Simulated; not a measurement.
Given this structure:

```cif
data_structure
_symmetry_space_group_name_H-M 'R 3 m :H'
_symmetry_Int_Tables_number 160
_cell_length_a 8.0060
_cell_length_b 8.0060
_cell_length_c 6.8630
_cell_angle_alpha 90.000
_cell_angle_beta 90.000
_cell_angle_gamma 120.000
_cell_volume 380.96
loop_
_atom_site_label
_atom_site_type_symbol
_atom_site_symmetry_multiplicity
_atom_site_Wyckoff_symbol
_atom_site_fract_x
_atom_site_fract_y
_atom_site_fract_z
_atom_site_occupancy
Fe1 Fe 9 b 0.13096 0.86904 0.40963 1
P1 P 3 a 0.00000 0.00000 0.00306 1
O1 O 3 a 0.00000 0.00000 0.23190 1
O2 O 9 b 0.87206 0.12794 0.51141 1
O3 O 9 b 0.22762 0.77238 0.60470 1
```

Interpret the file: composition, symmetry and coordination.

It has the composition Fe$_{3}$PO$_{7}$. It takes space group R3m (No. 160) on a rhombohedral (trigonal R) lattice. Content of the cell: 9 Fe, 3 P, 21 O (Z = 3). The polyhedra are FeO5 trigonal bipyramids; they share corners and edges. The Fe atoms are each bonded to five O in a distorted trigonal bipyramidal arrangement at 1.89 to 2.19 Å. P bonds to four O in a tetrahedral arrangement at 1.53 to 1.57 Å. O takes three kinds of site: 3a with three Fe and one P (2.19 Å to Fe, 1.57 Å to P); 9b with three Fe in a distorted trigonal planar arrangement at 1.89 to 1.93 Å; 9b with one Fe and one P in a bent arrangement (1.89 Å to Fe, 1.53 Å to P). The bonds build a three-dimensional framework.

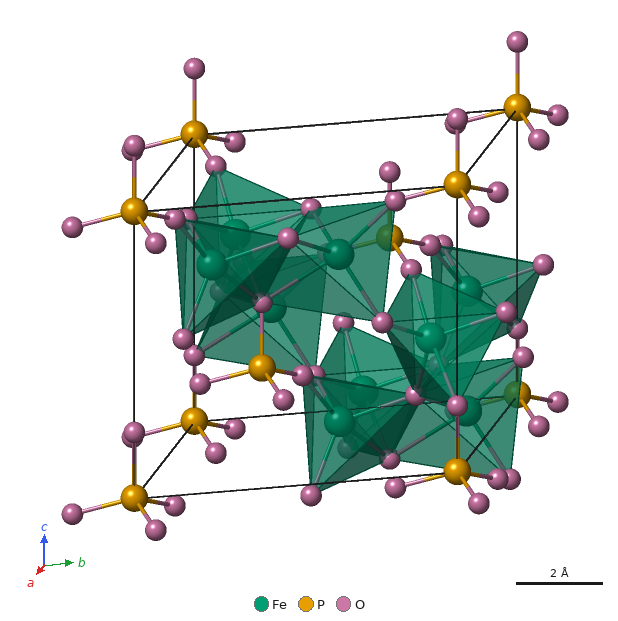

The image is a polyhedral drawing of a crystal, viewed slightly off an axis. Lines trace the edges of the conventional unit cell. Some atoms of the next cells are drawn as well. Colours: iron teal, phosphorus orange, oxygen pink.

Starting structure: a structure as deposited in the Crystallography Open Database. Earlier steps of the study may have refined or changed the cell and positions. A calculation with the program used it as input.

Time and hardware: the run behind this (11 atoms in its input) took 16 s of wall time on 4 threads of Intel Xeon 6975P-C (Granite Rapids), with a peak memory of 0.76 GiB. The command was `dft run input.yaml --threads 4 --pin off --max-ram 10240MiB --backend cpu --events-out ev --progress --plain --runs-dir out`. The host was shared with other jobs. The program was a development build.
